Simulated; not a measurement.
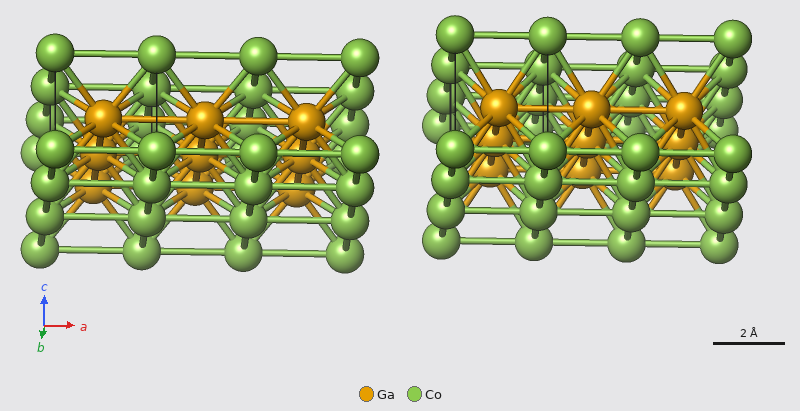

Two geometries of a crystal of GaCo (built on the CuAu (L1_0)_123 type) (coarse preliminary run), drawn at one scale. One is the start of a relaxation, the other its converged end. A ball-and-stick model of the cell of the calculation, repeated 3 × 3 × 1 with one cell outlined, seen from a free direction.

These are results of DFT PBE, scalar-relativistic, plane waves, PAW, not measurements. Set-up: plane-wave cutoff 420 eV; k-point mesh 6 × 6 × 6; occupations gaussian; smearing width 0.1 eV; collinear spin; cell and atoms relaxed; force threshold 0.04 eV/Å; at most 70 steps.

> Which one is relaxed?

The left one is the relaxed one. Case: CuAu (L1_0) type (P4/mmm, No. 123). After 6 accepted moves (9 points after the start) the energy has fallen by 0.170 eV per cell of the calculation. All forces vanish by symmetry, so only the cell relaxes. The pressure goes from 4.45 to −0.11 GPa. The line search rejected the trial step at point 7 of the run, counted from 0. At 2 points the geometry stayed and the basis and grid were re-selected for the new cell (energy shift of 7.0 meV per cell of the calculation at most each time). The atoms keep their places relative to the cell (all moves are under 0.005 Å). The volume changes by +1.2 %, with a = b 2.622 → 2.879 Å (+9.8 %), c 3.437 → 2.887 Å (−16.0 %). Near-neighbour distances that change, for instance: Co–Co 2.622 → 2.879 Å, Ga–Ga 2.622 → 2.879 Å, Co–Ga 2.528 → 2.495 Å. The space group (tolerance 0.01 Å) goes from P4/mmm (No. 123) to Pm-3m (No. 221). The program noted that the starting moments weren't kept. The run may lie on a higher electronic state than the lowest, so the end point isn't shown to be the ground-state structure.

Limits of the set-up: the k-point mesh may be coarse for a cell with partly filled bands.

Timing: the PBE cell relaxation behind this (2 atoms in its input) took 20 s of wall time on one thread of Intel Xeon 6975P-C (Granite Rapids), with a peak memory of 0.37 GiB. The command was `dft run input.yaml --threads 1 --pin off --max-ram 2560MiB --backend cpu --events-out ev --progress --plain --runs-dir out`. The host was shared, so the time is rough. The program was a development build.
